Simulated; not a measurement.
Cu (Im-3m, No. 229): the geometry given to an electronic-structure calculation, possibly off equilibrium; the starting structure was generated, so it need not be a known form of this composition.

```cif
data_structure
_symmetry_space_group_name_H-M 'Im-3m'
_symmetry_Int_Tables_number 229
_cell_length_a 2.8843
_cell_length_b 2.8843
_cell_length_c 2.8843
_cell_angle_alpha 90.000
_cell_angle_beta 90.000
_cell_angle_gamma 90.000
_cell_volume 24.00
loop_
_atom_site_label
_atom_site_type_symbol
_atom_site_symmetry_multiplicity
_atom_site_Wyckoff_symbol
_atom_site_fract_x
_atom_site_fract_y
_atom_site_fract_z
_atom_site_occupancy
Cu1 Cu 2 a 0.00000 0.00000 0.00000 1
```

### What will a HAADF-like image along [210] show? Simulation: incoherent imaging, intensity Z^1.7 per atom, probe width 0.72 Å, thin sample. The probe carries 25 % of its weight in a tail 2.5 times as wide.

The columns repeat on a centred rectangular net of 1.29 × 2.88 Å (plane group c2mm). All columns are alike (Cu). The shortest distance between visible columns is 1.29 Å in projection. Along the beam the structure repeats every 6.45 Å (by the cell; the image doesn't show it).

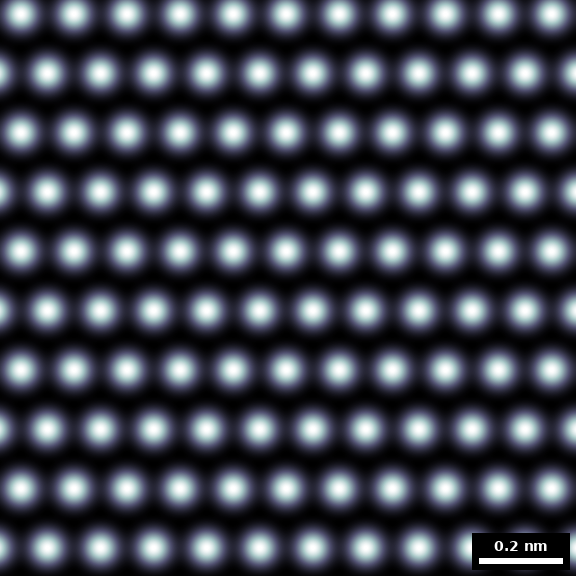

The simulated image.

The PBE single point with spin-orbit coupling behind this took 24 s of wall time on 4 threads (processor not recorded). The program was a development build.
